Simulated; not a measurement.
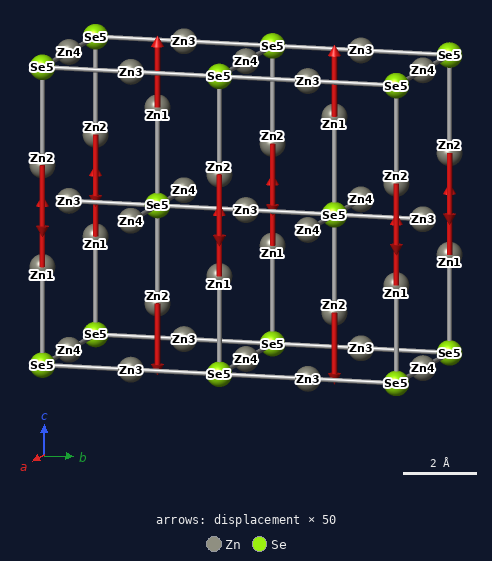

This is a relaxation of crystalline Zn₄Se (a generated structure, set up in I4/mmm). The starting structure is drawn; red arrows show the displacements (the part carried along by the change of the cell is left out), 50 times their true length.

A ball-and-stick model of the conventional cell (2 times the calculation's cell), repeated 1 × 2 × 1 with one cell outlined, seen slightly off an axis. Lengths and directions refer to the drawn axes.

Computed with an electronic-structure code, DFT PBE, scalar-relativistic, plane waves, PAW.

Input
```yaml
crystal:
  lattice:
    - [-2.538488836, 2.538488836, 4.1536019833]
    - [2.538488836, -2.538488836, 4.1536019833]
    - [2.538488836, 2.538488836, -4.1536019833]
  atoms:
    - { symbol: Zn, position: [0.3297140984, 0.3297140984, 0.0] }
    - { symbol: Zn, position: [0.6702859016, 0.6702859016, 0.0] }
    - { symbol: Zn, position: [0.5, 0.0, 0.5] }
    - { symbol: Zn, position: [0.0, 0.5, 0.5] }
    - { symbol: Se, position: [0.0, 0.0, 0.0] }
basis:
  ecutwfc: 420
kpoints:
  mp_grid: { grid: [10, 10, 10] }
hamiltonian:
  xc: pbe
scf:
  occupations: { method: gaussian, width: 0.1 }
output:
  forces: true
  stress: true
  eigenvalues: true
relax:
  adjacent_minimum: "off"
  f_tol: 0.01
  max_steps: 80
  cell: { stress_tol: 0.05 }
```

Run as
```bash
dft run input.yaml --threads 1 --pin off --max-ram 2560MiB --backend cpu --events-out ev --progress --plain --runs-dir out
```

### What happened in the run?

The largest moves relative to the cell, 0.040 Å, are those of Zn1 and Zn2. Zn1 goes along +c. Se stays in place. The volume changes by −2.6 %, with a = b 5.077 → 5.190 Å (+2.2 %), c 8.307 → 7.741 Å (−6.8 %). Some distances before and after: Zn1–Se5 2.739 → 2.592 Å, Zn3–Se5 2.538 → 2.595 Å. The space group stays I4/mmm (No. 139). Over 6 accepted moves (8 points after the start) the energy falls by 7.6 meV per atom. The largest force component goes from 0.0028 to 0.0047 eV/Å. The pressure goes from −0.01 to 0.01 GPa. The line search rejected the trial step at point 4 of the run, counted from 0. The SCF was repeated once at an unchanged geometry on a basis and grid sized afresh for the cell, which shifted the energy by 0.2 meV per atom at most.

Time and hardware: the PBE cell relaxation behind this (5 atoms in its input) took 5 min of wall time on one thread of Arm Neoverse V2, with a peak memory of 0.6 GiB. The host was shared with other jobs. The program was a development build.
